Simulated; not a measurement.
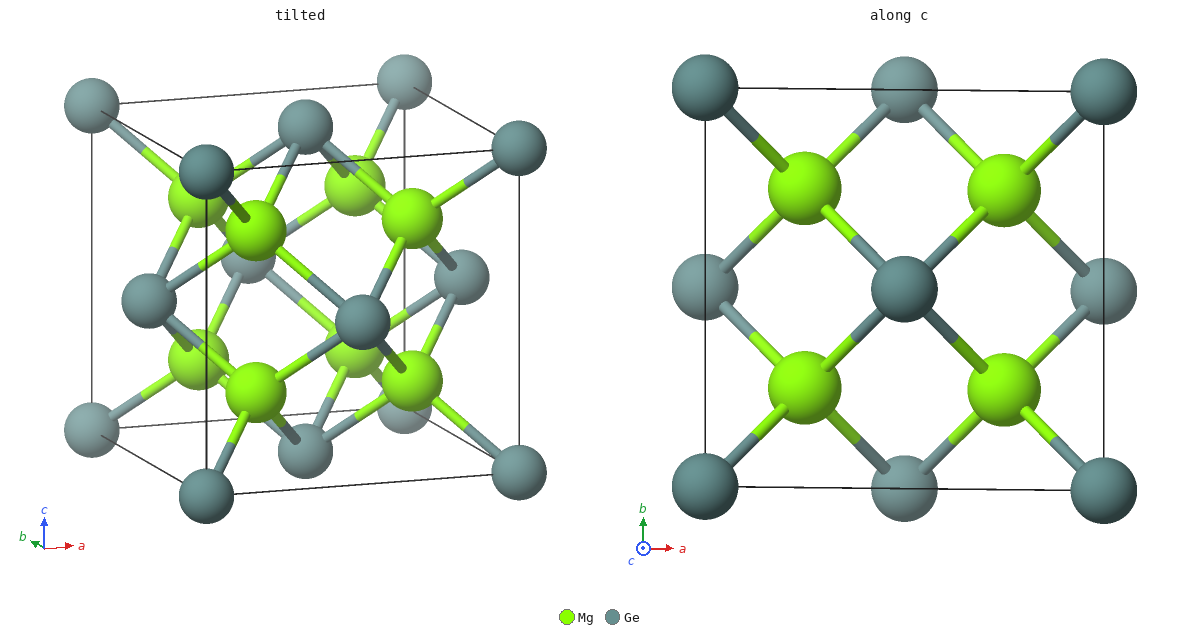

The crystal in a ball-and-stick representation, seen slightly off an axis and along the c axis. The drawn cell (a repeat of the simulation cell) is outlined; an atom on or near a face, edge or corner is repeated at each equivalent position.

Mg₂Ge, a = 6.366 Å, b = 6.366 Å, c = 6.366 Å, α = 90.00°, β = 90.00°, γ = 90.60°. Strictly the space group is Immm (No. 71, within 0.01 Å). It is a distorted form of a face-centred cubic structure, space group Fm-3m (No. 225) within 0.25 Å: antifluorite. The model was built from a structure type filled with these elements by a generator (whether the compound takes this form wasn't checked). The cell was then strained or its atoms displaced on purpose. It went into a calculation with the program.

This one geometry was computed with an electronic-structure code (DFT, plane waves, PAW) at three levels of theory: HSE06, r2SCAN and PBE. It was relaxed with r2SCAN and then strained.

Q: How does the band gap change with the level of theory?

A: PBE: a gap of 0.10 eV, indirect; r2SCAN: a gap of 0.40 eV, indirect; HSE06: a gap of 0.47 eV, indirect.

Q: Collect the results in a table.

A:
| level | cutoff (eV) | k-mesh of the run's cell | gap (eV) | pressure (GPa) |
| --- | --- | --- | --- | --- |
| HSE06 | 420 | 6×6×6 | 0.47 | 0.4 |
| r2SCAN | 500 | 8×8×8 | 0.40 | 0.0 |
| PBE | 420 | 8×8×8 | 0.10 | 1.4 |

Gaps are taken on the k-mesh or band path of each run.

Wall times with 3 atoms in the input: PBE single point, 2 s; r2SCAN single point, 4.8 s; HSE06 single point, 51 s. They ran on 4 threads (processor not recorded). Launch command: `dft run input.yaml --threads 4 --pin off --max-ram 3686MiB --backend cpu --events-out ev --progress --plain --runs-dir out`. Each time covers all that its run computed. The program was a development build.
